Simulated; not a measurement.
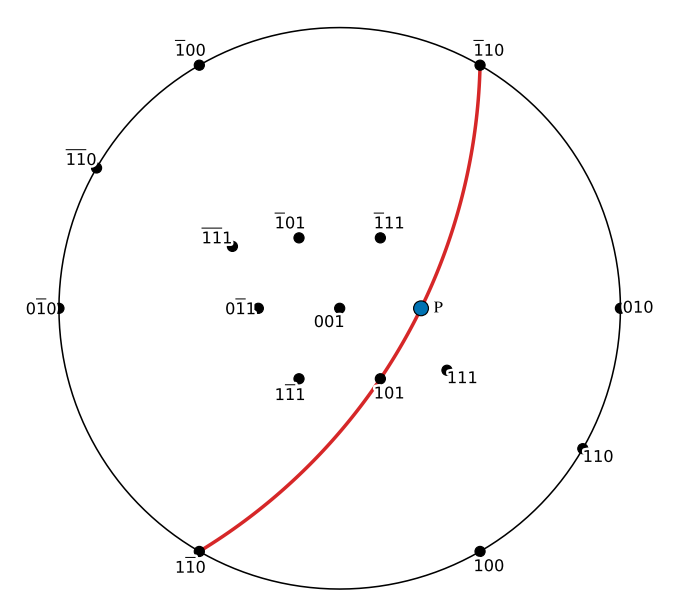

For Nb, the input geometry of an electronic-structure calculation (not necessarily at equilibrium); the starting structure was generated, so it need not be a known form of this composition: stereographic projection of plane normals (upper hemisphere) centred on (0 0 1). Symmetry computed with spglib at a tolerance of 0.002 Å; standard conventional cell.

a = 4.955 Å, b = 4.955 Å, c = 2.715 Å, α = 90.00°, β = 90.00°, γ = 120.00°.

### Index the pole marked P.

P is (0 1 1), in four indices (0 1 −1 1), 32.3° from the centre.

### Which zone does the coloured great circle trace?

The zone [1 1 −1]: its poles satisfy h + k − l = 0.

### What is the angle between the normals of (1 −1 1) and (−1 0 0), and what are their d_hkl = 1/|g|?

105.5°; d = 2.294 Å and 4.291 Å.

Time and hardware: the run behind this (3 atoms in its input) took 2.9 s (wall time) on 2 threads of Arm Neoverse V1. The host was shared with other jobs. The program was a development build.
